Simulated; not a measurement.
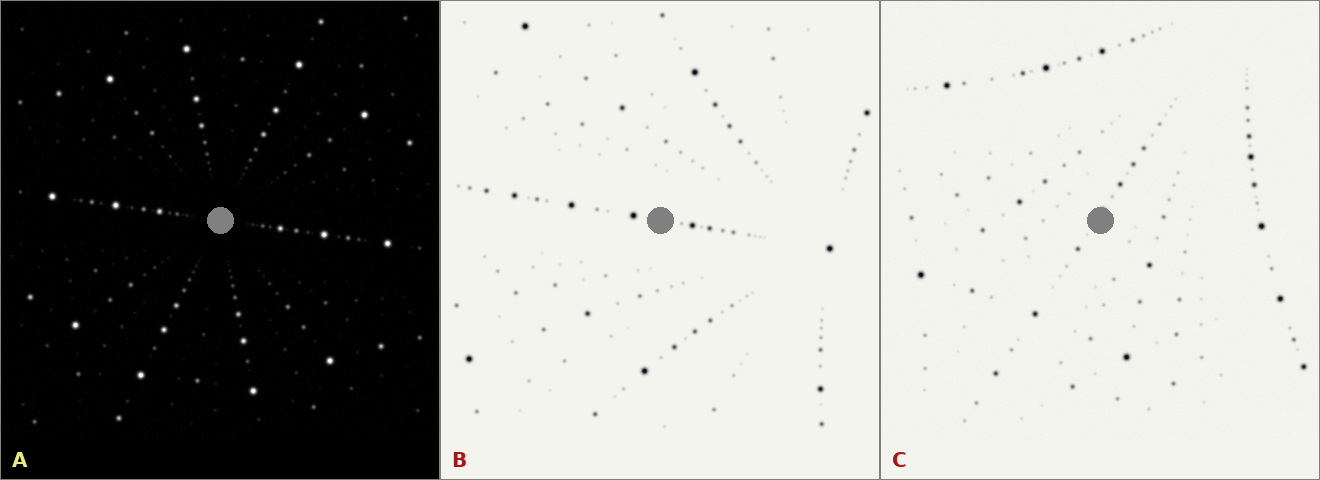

Simulated back-reflection Laue patterns (white X-rays, 0.45 to 2.2 Å, flat plate covering ±45° about the beam, kinematic intensities, seen from the source). Crystal: Ru, space group Cmcm (No. 63), a = 2.789 Å, b = 8.089 Å, c = 2.752 Å. Structure: the end point of a relaxation with DFT, BLYP, plane waves (420 eV) with PAW, scalar-relativistic; the starting structure was generated, so it need not be a known form of this composition.

```cif
data_structure
_symmetry_space_group_name_H-M 'Cmcm'
_symmetry_Int_Tables_number 63
_cell_length_a 2.7891
_cell_length_b 8.0890
_cell_length_c 2.7523
_cell_angle_alpha 90.000
_cell_angle_beta 90.000
_cell_angle_gamma 90.000
_cell_volume 62.09
loop_
_atom_site_label
_atom_site_type_symbol
_atom_site_symmetry_multiplicity
_atom_site_Wyckoff_symbol
_atom_site_fract_x
_atom_site_fract_y
_atom_site_fract_z
_atom_site_occupancy
Ru1 Ru 4 c 0.00000 0.35504 0.75000 1
```

The directions [001], [110], [111] point towards the source, in some order. Which is which?

Answer. A: [001], symmetry 2mm (a twofold axis with two mirror lines). B: [110], symmetry m (one mirror line). C: [111], symmetry 1 (no symmetry). The Laue class is mmm.

Time and hardware: the BLYP relaxation behind this (2 atoms in its input) took 3.4 min of wall time on 2 threads (processor not recorded). The program was a development build.
